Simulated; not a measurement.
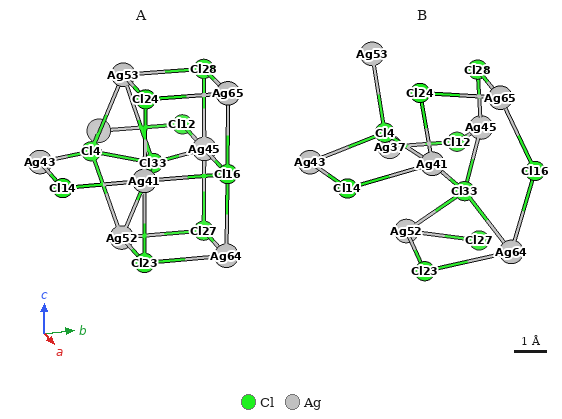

Two geometries of a defect cell of composition Cl$_{33}$Ag$_{32}$ (cell charge +1), drawn at one scale. One is the start of a relaxation, the other its converged end. The picture is a ball-and-stick view of the atoms within 4.2 Å of the atom that moves most (axes of the cell of the calculation (origin shifted)), seen slightly off an axis.

All numbers below come from an electronic-structure code, DFT, PBEsol, PAW, plane waves. (plane-wave cutoff 420 eV; k-point mesh 1 × 1 × 1; mesh shifted by (0.25, 0.25, 0.25); no spin polarisation; atoms relaxed in a fixed cell; force threshold 0.03 eV/Å; at most 80 steps)

Which one is relaxed?

Structure B is the relaxed one. The energy falls by 4.112 eV per cell of the calculation in 27 geometry steps. The largest force component goes from 4.3 to 0.021 eV/Å. The forces were under the threshold at step 9 (counted from 0), but the run went on from there. Cl33 moves most: 1.36 Å along [1 3 −3]. Largest moves by element: Cl 1.36 Å, Ag 1.26 Å. The cell doesn't change. Among the contacts that change: Cl33–Ag53 2.988 → 5.289 Å, Cl16–Ag45 2.729 → 4.111 Å, Cl33–Ag64 3.798 → 2.505 Å, Cl27–Ag45 2.728 → 3.780 Å. New near contacts form, among them: Cl33–Ag64 (3.80 → 2.51 Å), Cl4–Ag41 (3.59 → 2.60 Å). Near contacts open, among them: Cl16–Ag45 (2.73 → 4.11 Å), Cl24–Ag53 (2.66 → 3.63 Å), Cl27–Ag45 (2.73 → 3.78 Å), Cl33–Ag53 (2.99 → 5.29 Å). Bond angles that change, for instance: Ag37–Cl4–Ag43 134.4° → 96.7°, Ag41–Cl33–Ag45 136.2° → 107.2°, Ag41–Cl33–Ag52 99.3° → 105.7°. The run took 26 s on 1 × NVIDIA GB200 with 8 threads of Arm Neoverse-V2, peak memory 2 GiB.

Limits of the set-up: the cell is charged, on a uniform background, and energies carry no finite-size correction.
